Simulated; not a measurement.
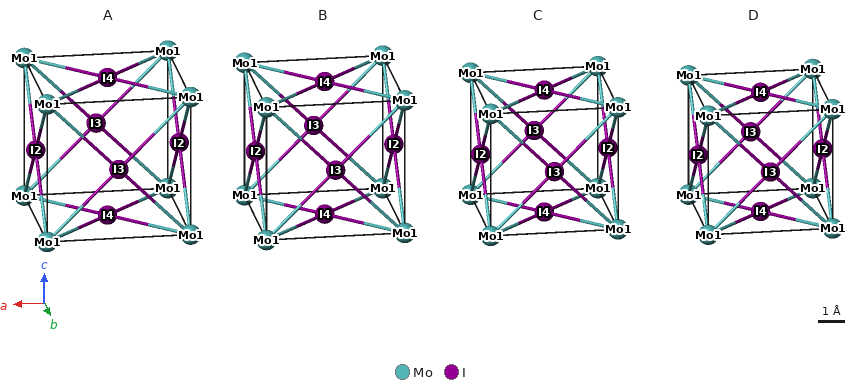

4 geometries from one relaxation of crystalline MoI$_{3}$ (built on the Cu3Au (L1_2)_221 type), in shuffled order. The picture is a ball-and-stick view of the cell of the calculation, seen from a free direction.

Case: Cu3Au (L1_2) type (Pm-3m, No. 221).

All numbers below come from an electronic-structure code, DFT PBE, scalar-relativistic, plane waves, PAW. Set-up: plane-wave cutoff 420 eV; k-point mesh 8 × 8 × 8; occupations gaussian; smearing width 0.1 eV; collinear spin; cell and atoms relaxed; force threshold 0.01 eV/Å; at most 80 steps.

Order the frames from highest to lowest energy.

A, B, D, C. They are steps 0, 1, 3, 6, at +232 meV per atom, +126 meV per atom, +11.6 meV per atom relative to the last. Over 5 accepted moves (6 points after the start) the energy falls by 232 meV per atom. All forces vanish by symmetry, so only the cell relaxes. Pressure: −3.51 GPa at the start and −0.05 GPa at the end. The SCF was repeated once at an unchanged geometry on a basis and grid sized afresh for the cell, which shifted the energy by 1.1 meV per atom at most. The atoms keep their places relative to the cell (all moves are under 0.005 Å). The drawn cell changes as follows: a = b = c 5.737 → 5.087 Å (−11.3 %); the volume changes by −30.3 %. Near-neighbour distances that change, for instance: I2–I3 4.056 → 3.597 Å, Mo1–I2 4.056 → 3.597 Å. The space group stays Pm-3m (No. 221).

The PBE cell relaxation behind this (4 atoms in its input) took 5.2 min of wall time on one thread of Arm Neoverse V1, with a peak memory of 0.71 GiB. The command was `dft run input.yaml --threads 1 --pin off --max-ram 2560MiB --backend cpu --events-out ev --progress --plain --runs-dir out`. The host was shared, so the time is rough. The program was a development build.
